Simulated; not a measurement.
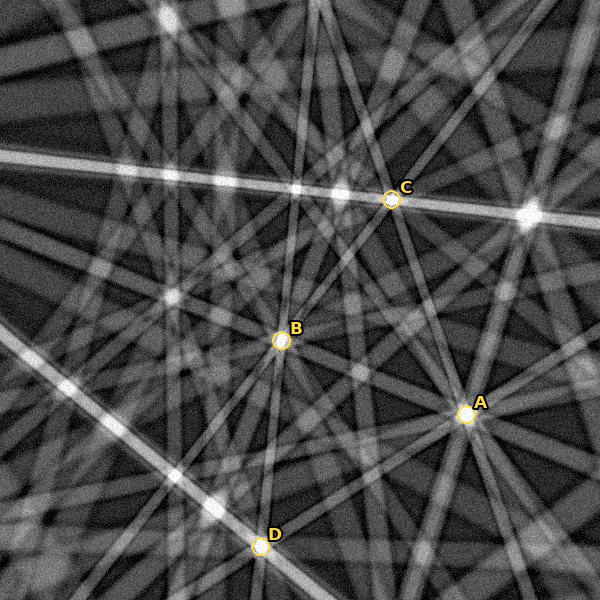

Simulated Kikuchi (electron backscatter) pattern at 30 kV: kinematic bands of width 2θ(Bragg) in gnomonic projection, seen from the camera side; the frame spans ±42° from its centre. Crystal: Yb, space group P6/mmm (No. 191), a = 5.90 Å, c = 3.51 Å (hexagonal axes). Structure: coordinates from a relaxation with DFT, PBE, plane waves (420 eV) with PAW, scalar-relativistic; the starting structure was generated, so it need not be a known form of this composition.

Pole A is [100] and pole B is [101].

Question: Index the poles C and D.

Answer: C is [211], 35.0° from A and 29.5° from B. D is [1-11], 35.0° from A and 29.5° from B.

Question: Which band joins A and B, and how wide is it?

Answer: It comes from the planes common to both zones. The strongest order is 0 3 0 with d = 1.704 Å, so the band is 2θ = 2.3° wide (λ = 0.0698 Å).

The PBE relaxation behind this (3 atoms in its input) needed 2.1 min (wall time) on one thread (processor not recorded). The program was a development build.
